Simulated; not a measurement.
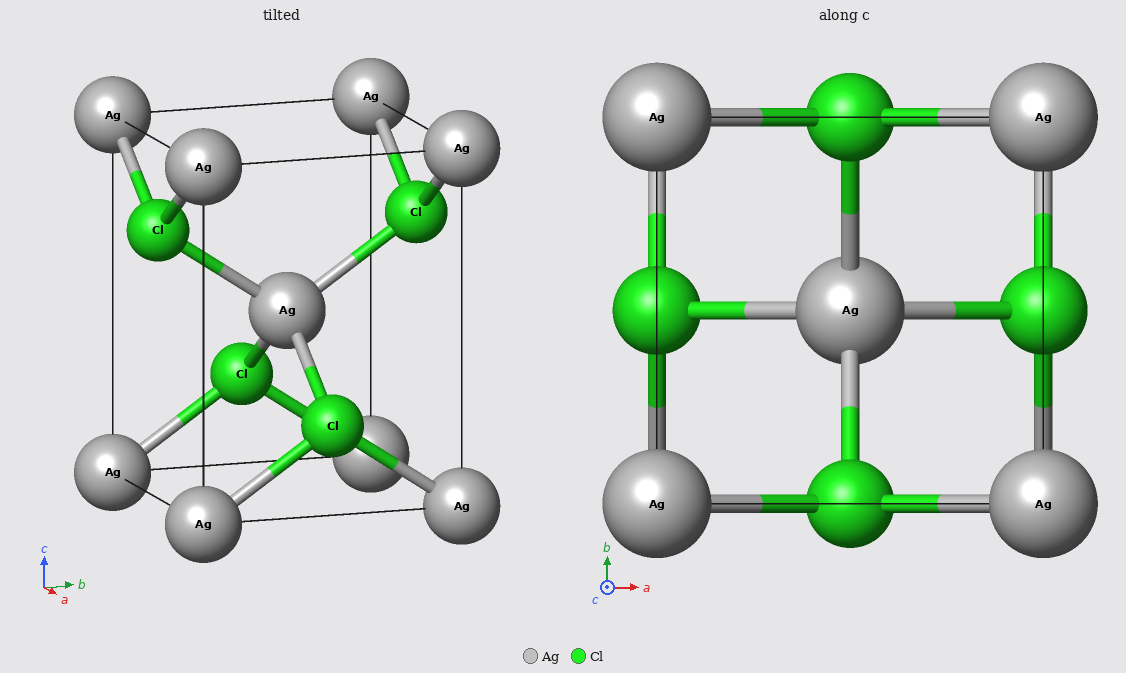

The image is a ball-and-stick drawing of a crystal, viewed slightly off an axis and along the c axis. The lines enclose the conventional unit cell; boundary atoms appear with their images.

AgCl, space group I-4m2 (No. 119), a = 4.233 Å, b = 4.233 Å, c = 5.646 Å, α = 90.00°, β = 90.00°, γ = 90.00°. Starting structure: a structure type filled with these elements by a generator (whether the compound takes this form wasn't checked). The cell was then strained or its atoms displaced on purpose. The program was used for an electronic-structure calculation on it.

This one geometry was computed with an electronic-structure code (DFT, plane waves, PAW) at three levels of theory: r2SCAN, HSE06 and PBE. It was relaxed with r2SCAN and then strained.

Question: How does the band gap change with the level of theory?

Answer: PBE: a gap of 1.14 eV, direct; r2SCAN: a gap of 1.53 eV, direct; HSE06: a gap of 2.58 eV, direct.

Question: Collect the results in a table.

Answer:
| level | cutoff (eV) | k-mesh of the run's cell | gap (eV) | pressure (GPa) |
| --- | --- | --- | --- | --- |
| r2SCAN | 500 | 8×8×8 | 1.53 | 2.3 |
| HSE06 | 420 | 6×6×6 | 2.58 | 3.4 |
| PBE | 420 | 8×8×8 | 1.14 | 3.5 |

Gaps are taken on the k-mesh, the band path or extra points of each run.

Wall times with 2 atoms in the input: PBE single point, 1.5 s; r2SCAN single point, 3.6 s; HSE06 single point, 39 s. They ran on 4 threads (processor not recorded). Launch command: `dft run input.yaml --threads 4 --pin off --max-ram 3686MiB --backend cpu --events-out ev --progress --plain --runs-dir out`. This isn't a like-for-like benchmark. The program was a development build.
